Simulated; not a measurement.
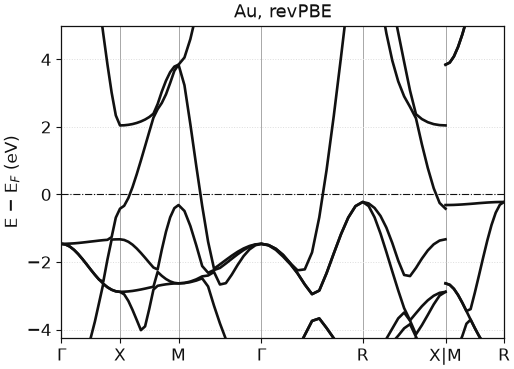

Band structure of simple cubic Au, space group Pm-3m (No. 221), 1 atom in the cell (cubic a = 2.748 Å). revPBE, built-in PAW, no spin polarisation, no spin-orbit coupling, 10×10×10 k mesh, 420 eV cutoff, Fermi-Dirac smearing of 0.05 eV. Energies are counted from the Fermi level.

A metal: 1 band crosses the Fermi level along this path. Bands cross the Fermi level on X–M, M–Γ, Γ–R and R–X, and not on Γ–X and M–R.

Spin-orbit coupling is left out, which matters for Au. The PAW data sets were made with another functional. The cell was built by a generator and needn't be a form met in nature.

Timing: the revPBE band structure behind this needed 1.3 s of wall time on 2 threads of Arm Neoverse V1, with a peak memory of 0.26 GiB. The host was shared, and the program was a development build.
